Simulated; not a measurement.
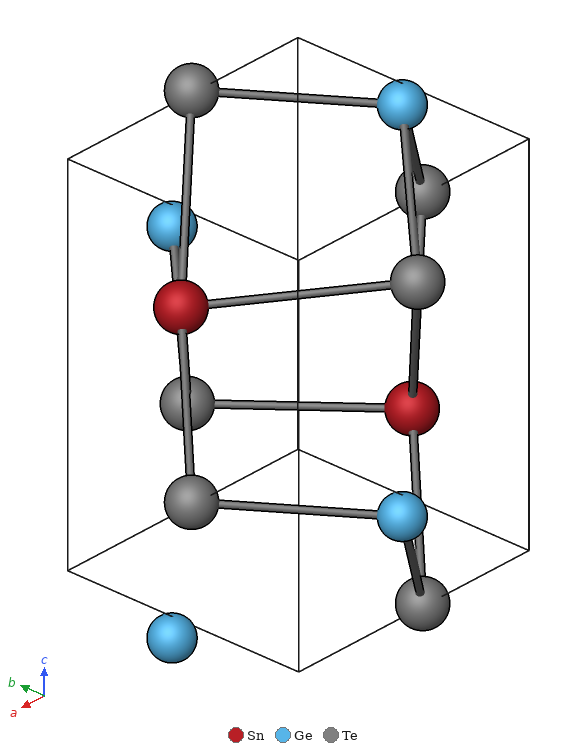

Crystal structure, ball-and-stick style, seen from a general direction. The conventional unit cell is outlined; an atom on or near a face, edge or corner is repeated at each equivalent position.

SnGeTe$_{2}$, space group Pm (No. 6), a = 4.54 Å, b = 4.37 Å, c = 6.32 Å, α = 90.00°, β = 92.31°, γ = 90.00°.

Electronic-structure method: DFT r2SCAN, scalar-relativistic, plane waves, PAW. Parameters: a basis cut at 500 eV, k-grid 8×8×6, Gaussian smearing of 0.01 eV, no spin polarisation.

**What does the calculation say: metal or gapped?**

A semiconductor at this level, with a gap of 0.24 eV, direct.

It derives from a structure type filled with these elements by a generator (whether the compound takes this form wasn't checked). Earlier steps of the study, as a rule a relaxation of our own, may have changed the cell and positions, so they can lie some per cent off the listed ones. It was run through an electronic-structure code as a DFT input.

The run behind this (4 atoms in its input, 3 SCF iterations) needed 1.7 min on one thread of Intel Xeon 6975P-C (Granite Rapids), with a peak memory of 0.95 GiB. The host was shared, so the time is rough. The program was a development build.
